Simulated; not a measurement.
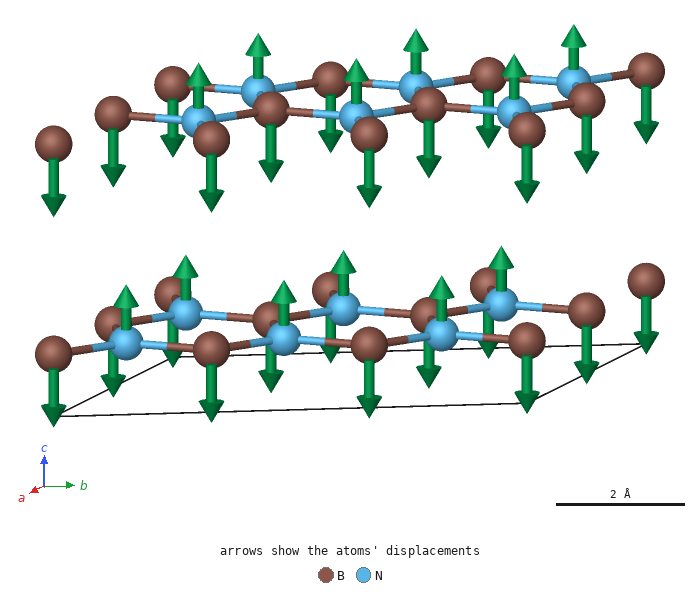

One vibrational mode of a free-standing layer of BN (a generated structure) at the zone centre. The green arrows are the displacements of the atoms (eigenvector over the root of the mass), of arbitrary overall length and sign. A ball-and-stick model of the 2 × 3 repeat of the cell, outlined in the plane, without the vacuum, seen slightly off an axis.

Method: DFT PBE+D3(BJ), scalar-relativistic, plane waves, PAW. Set-up: plane-wave cutoff 420 eV; k-point mesh 12 × 12 × 1; occupations fixed; no spin polarisation.

Frequencies are those without the non-analytic (LO–TO) term.

> What mode is this, and where does it lie in the spectrum?

This is the A₂u mode at 802 cm⁻¹, optical level 4 of 5, counted from below (close levels taken together), infrared-active by symmetry. The B sublattice moves against the N sublattice, along c of the drawn cell; the B–N bond lengths don't change to first order, so for these it is a bending, tilting or sliding motion; the kinetic energy is shared as B 56 %, N 44 %.

Time and hardware: the PBE+D3(BJ) phonon run behind this took 5.6 min of wall time on one thread of Intel Xeon at 2.7 GHz, with a peak memory of 0.77 GiB. The host was shared, so the time is rough. The program was a development build.
